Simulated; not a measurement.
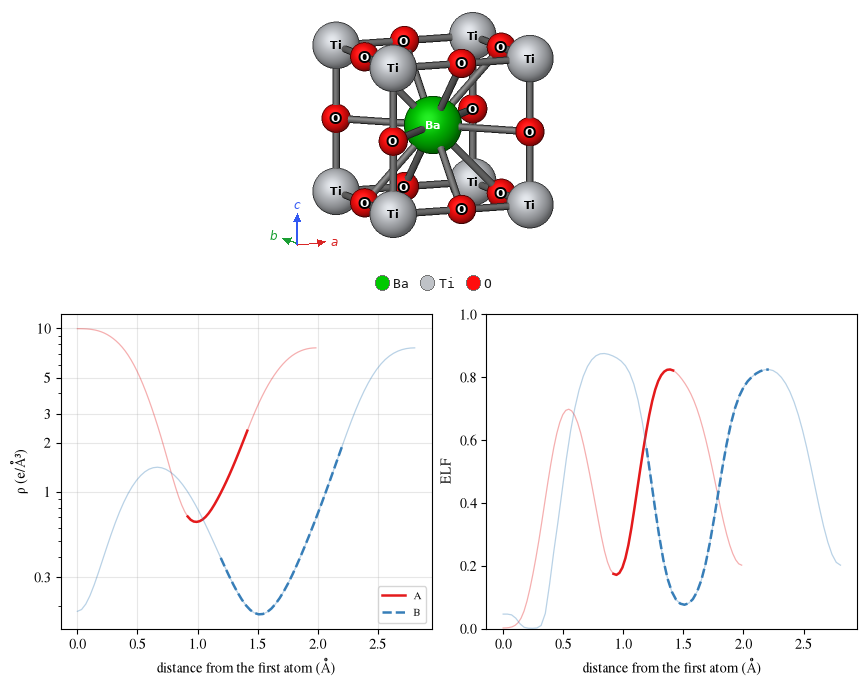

BaTiO$_{3}$. Valence charge density (pseudo) and ELF along straight lines between neighbouring atoms. Thin, pale parts lie inside the atomic spheres. The structure is drawn too.

Space group Pm-3m; a generated structure, not necessarily the stable one; computed pressure about 3 GPa in this cell; computed without spin polarisation.

Method: DFT r2SCAN, scalar-relativistic, plane waves, PAW.

In a PAW calculation such maps are meaningful between the atoms, not at the nuclei.

**Which curve belongs to which contact (Ba–O and Ti–O)? The first atom named is at distance zero.**

Curve A: Ti–O (1.98 Å): ρ at the midpoint is about 0.65 e/Å³; the ELF peaks at about 0.80 in the valence shell of O, 0.6 Å from its nucleus, and is about 0.20 at the midpoint; no shared electron pair shows on this line. Curve B: Ba–O (2.81 Å): the density is about 0.2 e/Å³ at the midpoint; the ELF is about 0.10 at the midpoint: a closed-shell, largely ionic contact.

Time and hardware: the run behind this (5 atoms in its input) needed 7.9 s on 2 threads of Intel Xeon at 2.7 GHz, with a peak memory of 0.54 GiB. The host was shared with other jobs. The program was a development build.
